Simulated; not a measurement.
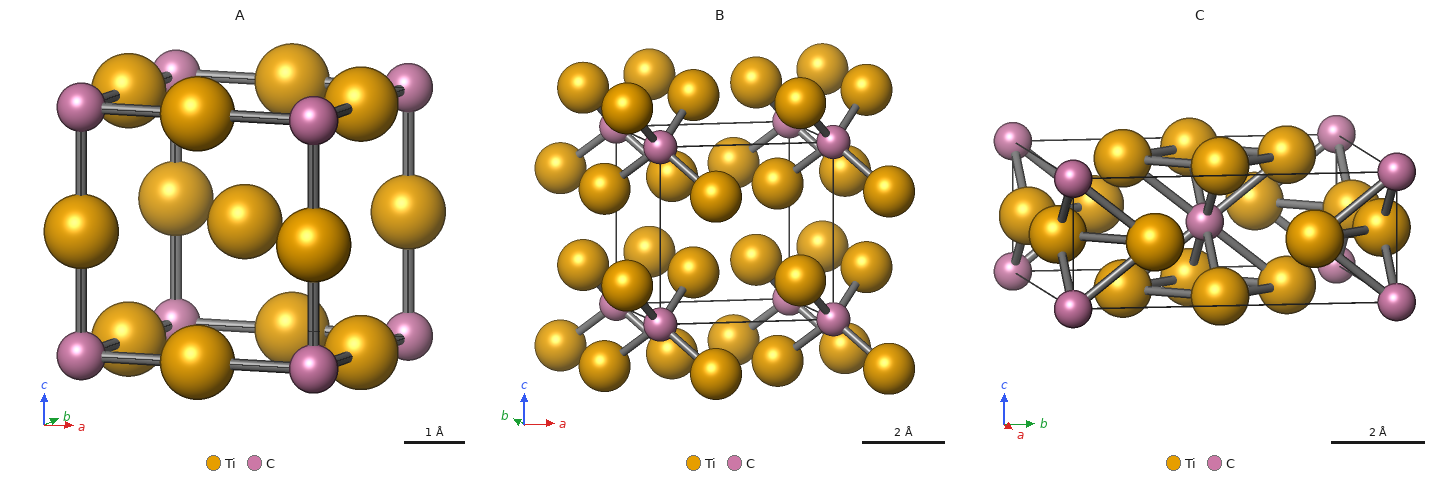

Three structures of Ti₄C, each relaxed to rest (conventional cells in solid outline, small ones repeated, each panel with its own scale). Method: DFT PBE, scalar-relativistic, plane waves, PAW, without spin polarisation.

Give the type and space group of each panel.

Answer. A: 5 atoms a cell on a primitive cubic lattice, Pm-3m; B: 5 atoms a cell on a primitive cubic lattice, P-43m; C: 10 atoms a cell on a body-centred tetragonal lattice, I4/mmm.

Rank them by energy, lowest first.

Answer. A, then C (+307 meV/atom) and B (+525 meV/atom), energies at zero smearing.

Collect the results in a table.

Answer.
| panel | structure | E − E(lowest) (meV/atom) | volume (Å³/atom) | gap (eV) |
| --- | --- | --- | --- | --- |
| A | Pm-3m | 0 | 15.1 | metal |
| C | I4/mmm | 307 | 14.4 | metal |
| B | P-43m | 525 | 16.7 | metal |

Some of these may be structure types tried for this composition rather than known phases, and the most stable form need not be among them. Gaps are taken on the k-mesh, the band path or extra points of each run.

Time and hardware: 3 timed runs behind this (PBE cell relaxation; inputs of 5 atoms) took 31 s to 2.5 min of wall time each, on one thread of Intel Xeon at 2.7 GHz. Launch command: `dft run input.yaml --threads 1 --pin off --max-ram 2560MiB --backend cpu --events-out ev --progress --plain --runs-dir out`. The hosts were shared, and the program was a development build.
